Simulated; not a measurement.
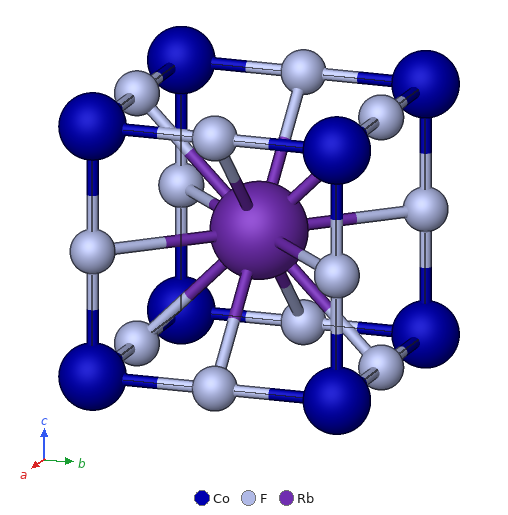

The image is a ball-and-stick drawing of a crystal, viewed slightly off an axis. The conventional unit cell is drawn as a box.

RbCoF3, space group Pm-3m (No. 221), a = 4.14 Å, b = 4.14 Å, c = 4.14 Å, α = 90.00°, β = 90.00°, γ = 90.00°.

Setup: unnamed code, DFT, PAW plane waves, r2SCAN; plane waves up to 500 eV, k-points about 0.25 Å⁻¹ apart, Gaussian smearing of 0.067 eV, collinear spins. The state is antiferromagnetic, in a cell of 10 atoms.

Is the electronic structure metallic or gapped?

A semiconductor at this level, with a gap of 1.48 eV on the k-mesh (the true edges may lie between mesh points, so the gap can be somewhat smaller).

State the hydrostatic pressure.

The computed pressure is -1.5 GPa (stretched: it would shrink).

About the cell: it is a generated cell, made by putting these elements into a known structure type (the compound may or may not exist in this form), and it is unrelaxed. It was run through an electronic-structure code as a DFT input.

Time and hardware: the run behind this (10 atoms in its input) took 3.5 min of wall time on 2 threads (processor not recorded). The program was a development build.
